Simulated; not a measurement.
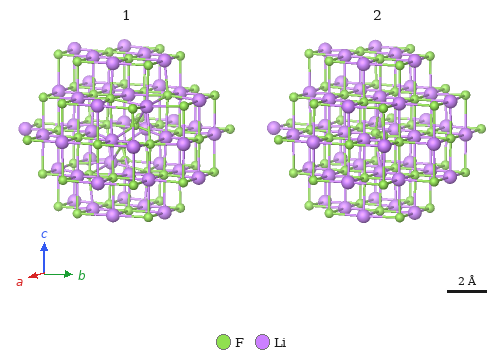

Two geometries of a defect cell of composition F₃₃Li₃₂ (cell charge −1), drawn at one scale. One is the start of a relaxation, the other its converged end. The picture is a ball-and-stick view of the atoms within 5.8 Å of the atom that moves most (axes of the cell of the calculation (origin shifted)), seen slightly off an axis.

Theory: DFT, PBEsol, PAW, plane waves. Set-up: plane-wave cutoff 420 eV; k-point mesh 1 × 1 × 1; mesh shifted by (0.25, 0.25, 0.25); no spin polarisation; atoms relaxed in a fixed cell; force threshold 0.03 eV/Å; at most 80 steps.

> Which one is relaxed?

Structure 1 is the relaxed one. The largest move is that of an F atom, 0.72 Å along [−1 −1 −3]. Largest moves by element: F 0.72 Å, Li 0.30 Å. The lattice vectors keep their values. Near-neighbour distances that change, for instance: F–F 1.255 → 2.220 Å, F–Li 2.926 → 1.981 Å, F–Li 2.998 → 2.122 Å, F–Li 2.099 → 2.903 Å. New near contacts form, among them: F–Li (2.93 → 1.98 Å), F–Li (3.00 → 2.12 Å). Near contacts open, among them: F–F (1.25 → 2.22 Å), F–Li (2.08 → 2.80 Å), F–Li (2.10 → 2.90 Å). Bond angles that change, for instance: F–Li–F 166.0° → 142.0°, Li–F–Li 178.5° → 156.7°, Li–F–Li 97.8° → 119.3°. Over 8 geometry steps the energy falls by 14.546 eV per cell of the calculation. The largest force component goes from 30 to 0.0075 eV/Å. The run took 34 s on 7 threads of Arm Neoverse-V2, peak memory 1.1 GiB.

Limits of the set-up: the periodic images lie only 8.0 Å apart, so the values are limited by the cell's size; the cell is charged, on a uniform background, and energies carry no finite-size correction.
